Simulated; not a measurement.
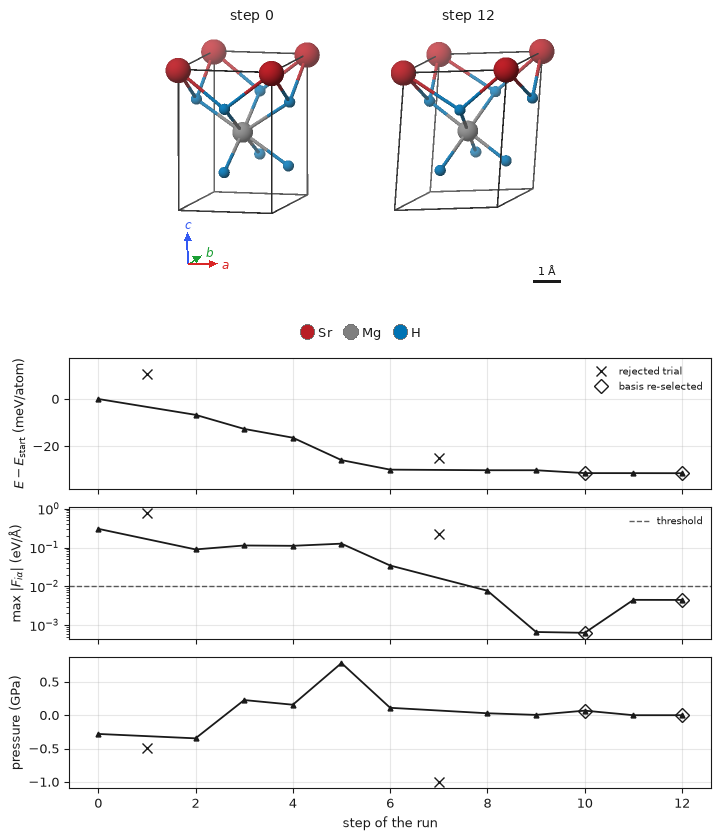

First and last geometry of a relaxation of a crystal of SrMgH4 (built on the NaHoF4-123 type type), with the history of the run. A ball-and-stick model of the cell of the calculation, seen slightly off an axis.

Case: shaken.

All numbers below come from DFT, PBEsol, plane waves, PAW. Set-up: plane-wave cutoff 420 eV; k-point mesh 6 × 6 × 4; occupations fermi dirac; smearing width 0.05 eV; no spin polarisation; cell and atoms relaxed; force threshold 0.01 eV/Å; at most 120 steps.

Did the run converge, and what did it change?

It converged. An H atom moves most relative to the cell: 0.42 Å along −a. Largest moves by element: H 0.42 Å, Sr 0.03 Å, Mg 0.03 Å. The volume changes by +6.3 %, with a 3.728 → 4.121 Å (+10.6 %), b 3.724 → 3.696 Å (−0.7 %), c 5.357 → 5.266 Å (−1.7 %), α 90.1° → 90.0°, β 87.6° → 80.0°, γ 90.3° → 90.0°. Near-neighbour distances that change, for instance: H–Mg 2.284 → 2.951 Å, H–Mg 2.304 → 2.951 Å, H–Mg 2.160 → 1.835 Å, H–Sr 2.278 → 2.573 Å. Among the angles between lasting bonds that change: Sr–H–Mg 108.2° → 116.8°, Sr–H–Sr 101.1° → 109.2°, Sr–H–Mg 109.0° → 116.8°. Within 0.06 Å the space group is Pm at the start and P2/m at the end; at a tighter tolerance small leftover displacements or strains of the cell lower it. The energy falls by 31.4 meV per atom in 8 accepted moves (12 points after the start). Largest force component: 0.3 eV/Å at the start, 0.0045 eV/Å at the end. Pressure: −0.28 GPa at the start and 0.00 GPa at the end. The line search rejected the trial steps at points 1, 7 of the run, counted from 0. The SCF was repeated twice at an unchanged geometry on a basis and grid sized afresh for the cell, which shifted the energy by 1.2 meV per atom at most. Cost: 95 s on 2 threads of Intel(R) Xeon(R) Platinum 8259CL CPU @ 2.50GHz (Skylake/Cascade Lake), with other jobs on the host, peak memory 0.51 GiB.
